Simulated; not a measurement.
Run report: GaS₂, geometry relaxation (part 2 of 2)

Continued. System: GaS₂ (P-3m1, 3 atoms in the cell). Method: DFT PBE, scalar-relativistic, plane waves, PAW, no spin polarisation; cutoff 420 eV, 18×18×8 k-mesh, Gaussian smearing of 0.1 eV. The structure was made by a generator, so it may or may not be a known phase.

Geometry of the input (Å; fractional positions):
```
3.3544  0.0000  0.0000
-1.6772  2.9050  0.0000
0.0000  0.0000  6.7813
Ga 0.0000  0.0000  0.0000
S  0.3333  0.6667  0.2198
S  0.6667  0.3333  0.7802
```

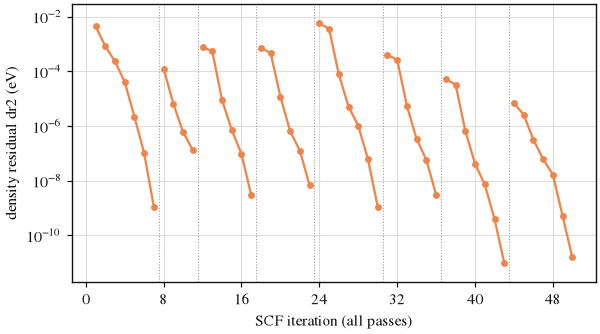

*Convergence of the self-consistent field: density residual dr2 against the SCF iteration. The dotted lines part the SCF passes of the relaxation: geometry steps, rejected trials and re-solves on a re-selected basis.*

The 8 passes take 4 to 7 iterations each, 50 in all.

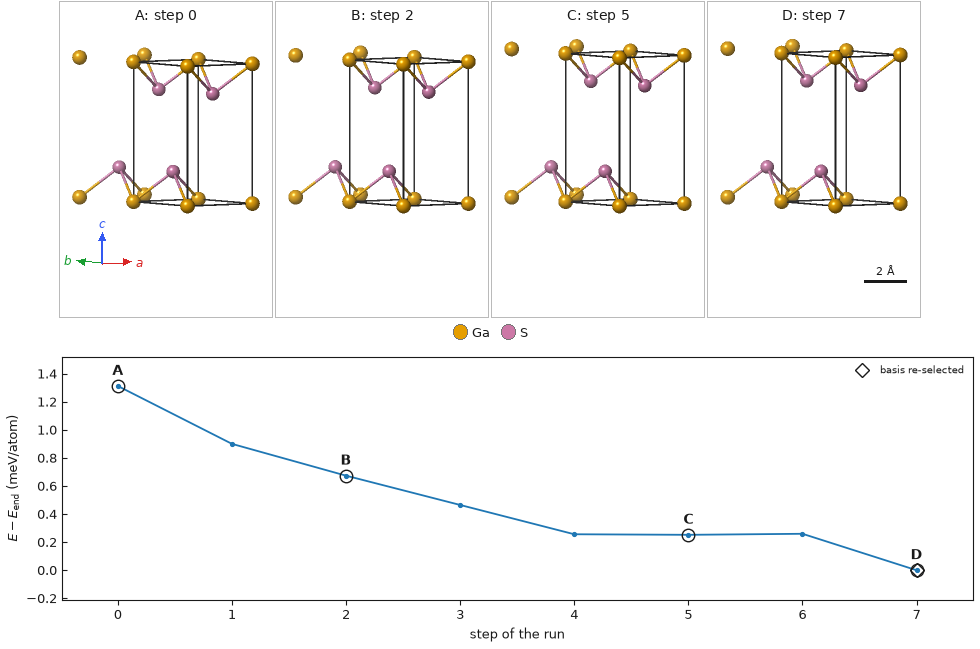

*Frames of the relaxation (ball-and-stick view of the cell of the calculation, repeated 1 × 2 × 1, seen at an oblique angle) above the curves, on which the letters mark them (the first geometry is step 0 here and step 1 in the log).*

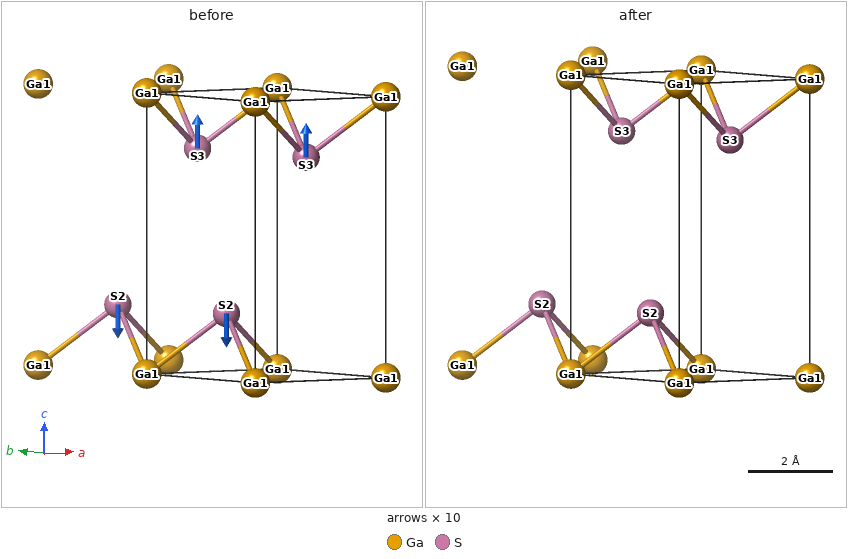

*Before (left) and after (right) the relaxation, at one scale (ball-and-stick view of the cell of the calculation, repeated 1 × 2 × 1, seen at an oblique angle). The blue arrows give the displacements (without the part carried along by the change of the cell), magnified 10 times.*

The largest moves relative to the cell, 0.083 Å, are those of S2 and S3. Ga stays in place. Cell: a = b 3.354 → 3.351 Å (−0.1 %), c 6.781 → 7.209 Å (+6.3 %). Volume +6.1 %. Among the contacts that change: Ga1–S2 2.444 → 2.449 Å. The space group stays P-3m1 (No. 164). The energy falls by 1.1 meV per atom in 6 geometry steps. Largest force component: 0.083 eV/Å at the start, under 0.0001 eV/Å at the end. Pressure: 0.45 GPa at the start and 0.01 GPa at the end. A last SCF at the same geometry on a re-selected plane-wave basis shifts the energy by −0.3 meV per atom. (Atoms are counted from 1 in the order of the input.)

```
basis re-selected at this cell: Δ(F+E_penalty+E_count) = -7.790e-4 eV, ΔP = +0.006 GPa vs the last step (what re-selecting the basis moved, of the pressure what is left beyond the Pulay correction that the steps carried, after the strain that the cell walked since its last selection, with what the two solves' SCF thresholds leave and, on support functions, any second-order correction that the steps lacked; it is no measure of the basis error at this ecutwfc). The dense FFT grid was sized anew with the basis: this SCF ran on 24×24×50 points, the steps before it on 24×24×48, so part of this shift can come from that change (see relax.cell in the input reference). This SCF's stress stands 1.98e-2 GPa from its target on what of the cell is left free (relax.cell.stress_tol is 5.00e-2 GPa) and its largest allowed force component is 3.68e-5 eV/Å (relax.f_tol is 1.00e-2 eV/Å): within both
SCF converged after 7 iterations
Free energy (F): -5587.604178 eV
Harris-Foulkes:  -5587.604178 eV  (|F-HF|=1.02e-10)
Internal energy: -5587.590815 eV  (E = F + TS)
E sigma→0 (E₀):  -5587.597497 eV
Entropy (-TS):   -0.013363 eV (-4.454 meV/atom)
Fermi energy:    3.895155 eV
--- Per-component energies (eV) ---
  E_band       = -117.577176
  E_kinetic    = 326.123741
  E_local      = -3473.293278  (includes V_loc(G=0)·N_el)
  E_nonlocal   = 485.937055
  E_hartree    = 1600.944717
  E_xc         = -260.698003
  E_vxc        = -229.615419  (∫ρ·V_xc dr)
  E_paw        = -3193.709176  (= ΣΔE_a)
  E_vpaw       = -428.618442  (= ΣTr[D̂ρ^β])
  E_aug_tail   = -0.000097  (compensation charges beyond the density's cutoff)
  E_ewald      = -1072.895774
  E_smearing   = -0.013363  (= −TS)
  E_closure    = 0.000000  (closes the sum)
  Σ components = -5587.604178   (vs F -5587.604178, Δ=0.00e0)
--- Forces (eV/Å), atoms counted from 1 ---
  atom   1  Ga     0.00000000     0.00000000     0.00000000
  atom   2  S      0.00000000     0.00000000    -0.00003683
  atom   3  S     -0.00000000    -0.00000000     0.00003683
  max |Σ_I F_I| component: 7.89e-31 eV/Å
--- Stress (GPa, compression-positive) ---
        0.000997      -0.000000      -0.000000
       -0.000000       0.000997      -0.000000
       -0.000000       0.000000       0.019799
  P = ⅓ Tr σ = 0.0073 GPa (0.073 kbar)
--- Band table (eV; the first three rows and the last of 266) ---
  k-point 0: bands = ["-10.1858", "-10.1858", "-10.1403", "-10.0842", "-10.0842", "-9.9419", "-8.4085", "-1.2658", "2.8708", "4.3072", "4.3072", "4.4720", "4.4720", "7.6668", "9.7847", "11.0526", "11.0526"]
  k-point 1: bands = ["-10.1858", "-10.1858", "-10.1402", "-10.0842", "-10.0842", "-9.9397", "-8.4136", "-1.2350", "2.7834", "4.3064", "4.3064", "4.4731", "4.4731", "7.7925", "9.7852", "11.0495", "11.0495"]
  k-point 2: bands = ["-10.1858", "-10.1858", "-10.1400", "-10.0842", "-10.0842", "-9.9342", "-8.4260", "-1.1574", "2.5791", "4.3043", "4.3043", "4.4758", "4.4758", "8.0978", "9.7854", "11.0420", "11.0420"]
  k-point 265: bands = ["-10.3559", "-10.3559", "-10.0960", "-10.0960", "-10.0536", "-7.0736", "-7.0736", "-2.1226", "0.2654", "0.2654", "0.5333", "3.1304", "3.1304", "7.1398", "10.1029", "10.1029", "11.9088"]
--- Relaxed structure (7 steps of the walk, 7 accepted, 1 SCFs on fresh bases) ---
  F+E_penalty+E_count = -5587.60417850 eV   max|allowed force component| = 3.683e-5 eV/Å   (the final SCF, on the basis selected at the relaxed cell)
  cell:  # Å, volume = 70.1021 Å³
    - [3.350922446419901, 2.8838012800964458e-11, -1.7044760171890272e-33]
    - [-1.6754612232349246, 2.9019839646967145, -1.0034143532026091e-32]
    - [3.876570876962776e-33, -2.87512340041406e-32, 7.2089415079076575]
  atoms:
    - { symbol: Ga, position: [-3.347471997355149e-35, 4.788176329949617e-35, -1.0658697501151122e-19] }
    - { symbol: S, position: [0.3333333333333333, 0.6666666666666667, 0.20831574860414465] }
    - { symbol: S, position: [0.6666666666666666, 0.3333333333333333, 0.7916842513958554] }
```

Trajectory as extended XYZ (Å, eV, eV/Å), 8 frames, from step=1 to step=8:
```
3
Lattice="3.3544 0.0000 0.0000 -1.6772 2.9050 0.0000 0.0000 0.0000 6.7813" Properties=species:S:1:pos:R:3:forces:R:3 step=1 energy=-5587.60024 pressure_GPa=0.45
Ga    0.0000    0.0000    0.0000    0.0000   0.0000   0.0000
S     0.0000    1.9366    1.4903    0.0000   0.0000   0.0832
S     1.6772    0.9683    5.2910    0.0000   0.0000  -0.0832
3
Lattice="3.3485 0.0000 0.0000 -1.6743 2.8999 0.0000 0.0000 0.0000 6.8259" Properties=species:S:1:pos:R:3:forces:R:3 step=2 energy=-5587.60148 pressure_GPa=0.16
Ga    0.0000    0.0000    0.0000    0.0000   0.0000   0.0000
S     0.0000    1.9333    1.5022    0.0000   0.0000  -0.0107
S     1.6743    0.9666    5.3236    0.0000   0.0000   0.0107
3
Lattice="3.3521 0.0000 0.0000 -1.6761 2.9030 0.0000 0.0000 0.0000 6.8822" Properties=species:S:1:pos:R:3:forces:R:3 step=3 energy=-5587.60216 pressure_GPa=-0.01
Ga    0.0000    0.0000    0.0000    0.0000   0.0000   0.0000
S     0.0000    1.9354    1.5025    0.0000   0.0000  -0.0226
S     1.6761    0.9677    5.3797    0.0000   0.0000   0.0226
3
Lattice="3.3506 0.0000 0.0000 -1.6753 2.9017 0.0000 0.0000 0.0000 6.9524" Properties=species:S:1:pos:R:3:forces:R:3 step=4 energy=-5587.60278 pressure_GPa=0.06
Ga    0.0000    0.0000    0.0000    0.0000   0.0000   0.0000
S     0.0000    1.9345    1.5017    0.0000   0.0000  -0.0063
S     1.6753    0.9672    5.4507    0.0000   0.0000   0.0063
3
Lattice="3.3502 0.0000 0.0000 -1.6751 2.9013 0.0000 0.0000 0.0000 7.1382" Properties=species:S:1:pos:R:3:forces:R:3 step=5 energy=-5587.60341 pressure_GPa=0.10
Ga    0.0000    0.0000    0.0000    0.0000   0.0000   0.0000
S     0.0000    1.9342    1.5002    0.0000   0.0000   0.0161
S     1.6751    0.9671    5.6380    0.0000   0.0000  -0.0161
3
Lattice="3.3506 0.0000 0.0000 -1.6753 2.9017 0.0000 0.0000 0.0000 7.1906" Properties=species:S:1:pos:R:3:forces:R:3 step=6 energy=-5587.60342 pressure_GPa=0.03
Ga    0.0000    0.0000    0.0000    0.0000   0.0000   0.0000
S     0.0000    1.9345    1.5013    0.0000   0.0000   0.0047
S     1.6753    0.9672    5.6892    0.0000   0.0000  -0.0047
3
Lattice="3.3509 0.0000 0.0000 -1.6755 2.9020 0.0000 0.0000 0.0000 7.2089" Properties=species:S:1:pos:R:3:forces:R:3 step=7 energy=-5587.60340 pressure_GPa=0.00
Ga    0.0000    0.0000    0.0000    0.0000   0.0000   0.0000
S     0.0000    1.9347    1.5017    0.0000   0.0000   0.0002
S     1.6755    0.9673    5.7072    0.0000   0.0000  -0.0002
3
Lattice="3.3509 0.0000 0.0000 -1.6755 2.9020 0.0000 0.0000 0.0000 7.2089" Properties=species:S:1:pos:R:3:forces:R:3 step=8 energy=-5587.60418 pressure_GPa=0.01
Ga    0.0000    0.0000    0.0000    0.0000   0.0000   0.0000
S     0.0000    1.9347    1.5017    0.0000   0.0000   0.0000
S     1.6755    0.9673    5.7072    0.0000   0.0000   0.0000
```

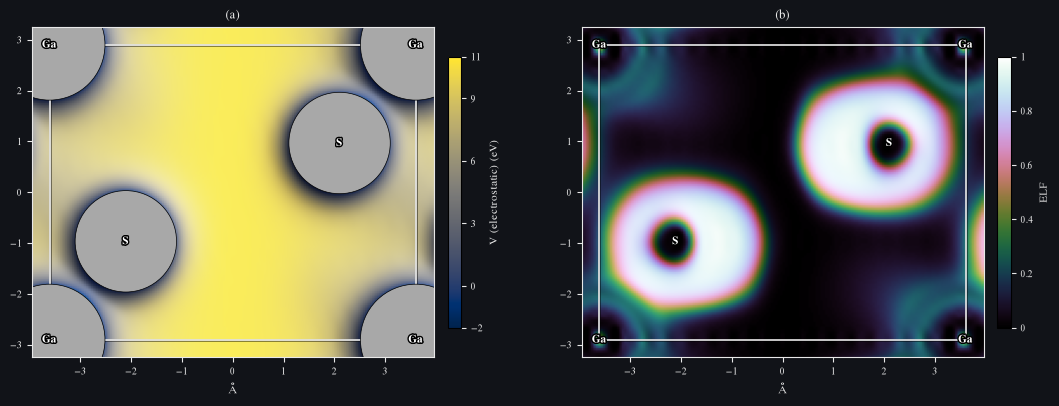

*(a) electrostatic potential (local pseudopotential plus Hartree) felt by an electron; (b) electron localisation function on the (110) plane of the conventional cell. Grey discs, where drawn, cover atomic cores.*

Atoms in the plane: Ga and S. Ga–S (2.45 Å): the ELF is about 0.60 at the midpoint. Outside the cores the potential energy rises away from the atoms and is highest about 2.2 Å from the nearest atoms; outside the discs it spans about 12 eV, and its zero is arbitrary. In a PAW calculation such maps are meaningful between the atoms, not at the nuclei.

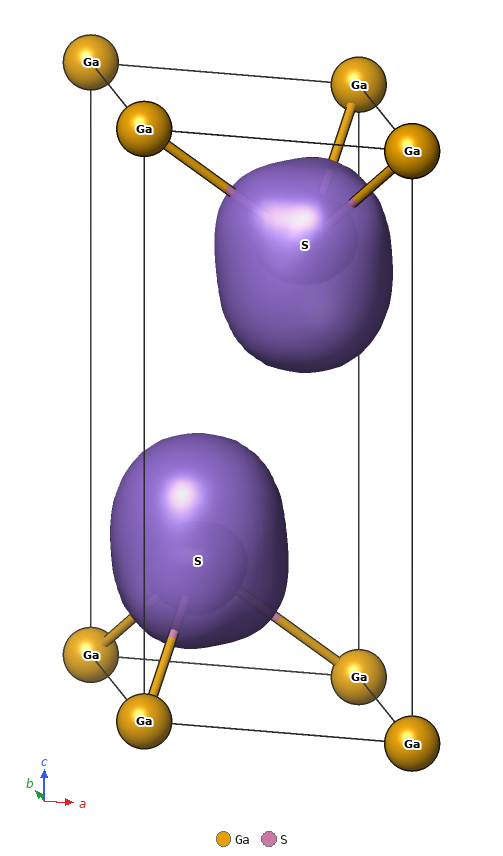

*Isosurface of the electron localisation function at 0.75 (purple), seen slightly off an axis. Core shells and regions of very low density are left out. Sticks mark near contacts. The outline is the cell set on symmetry axes.*

Along the contacts the grid gives the following. Ga–S (2.45 Å): the ELF is about 0.60 at the midpoint.

Key numbers:

```csv
quantity,value
outcome,converged
space group (tolerance 0.01 Å),P-3m1 (164)
electrons treated,25
free energy,−5587.6042 eV
Fermi energy,3.895 eV
gap on the k-point mesh,none (metallic)
pressure,0.01 GPa
final volume,70.10 Å³
largest force (length of the vector) at the end,under 0.001 eV/Å
final cell,"a = 3.351 Å, b = 3.351 Å, c = 7.209 Å, α = 90.00°, β = 90.00°, γ = 120.00°"
hardware,"1 thread of Intel Xeon (Sapphire Rapids), 64 GiB of memory available, shared host"
wall time,97 s
peak memory,0.59 GiB
```

Remarks:

The cell holds an odd number of electrons but the run has no spin polarisation.
